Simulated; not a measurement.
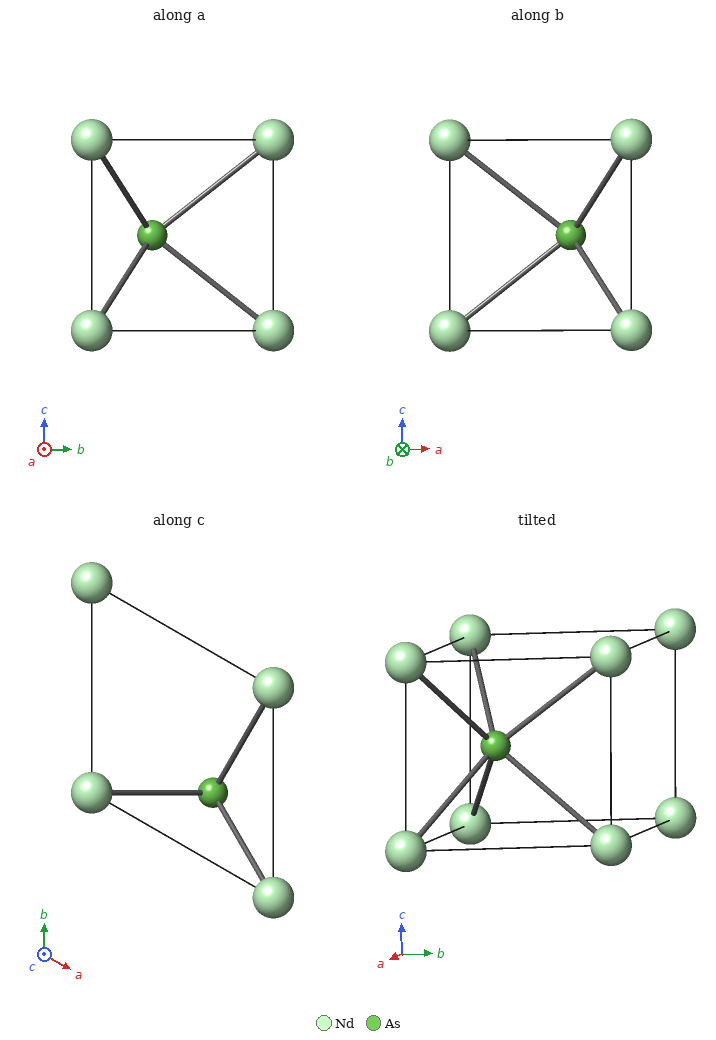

This ball-and-stick model is shown along the a axis, along the b axis, along the c axis and slightly off an axis. The lines enclose the unit cell; boundary atoms appear with their images.

Lattice parameters: a = 4.1275 Å, b = 4.1274 Å, c = 3.7505 Å, α = 90.147°, β = 89.706°, γ = 120.001°.

### Record the structure as a CIF in P1 with every atom of the cell.

```cif
data_structure
_symmetry_space_group_name_H-M 'P 1'
_symmetry_Int_Tables_number 1
_cell_length_a 4.1275
_cell_length_b 4.1274
_cell_length_c 3.7505
_cell_angle_alpha 90.147
_cell_angle_beta 89.706
_cell_angle_gamma 120.001
_cell_volume 55.33
loop_
_atom_site_label
_atom_site_type_symbol
_atom_site_fract_x
_atom_site_fract_y
_atom_site_fract_z
_atom_site_occupancy
Nd1 Nd 0.0000 0.0000 0.0000 1
As1 As 0.6667 0.3333 0.5000 1
```

It goes back to a structure type filled with these elements by a generator (whether the compound takes this form wasn't checked). It was relaxed at fixed volume with DFT PBE+U, scalar-relativistic, plane waves, PAW.

Time and hardware: the PBE+U fixed-volume relaxation behind this (2 atoms in its input) needed 2.2 min on 2 threads of Arm Neoverse V2, with a peak memory of 0.8 GiB. The host was shared, so the time is rough. The program was a development build.
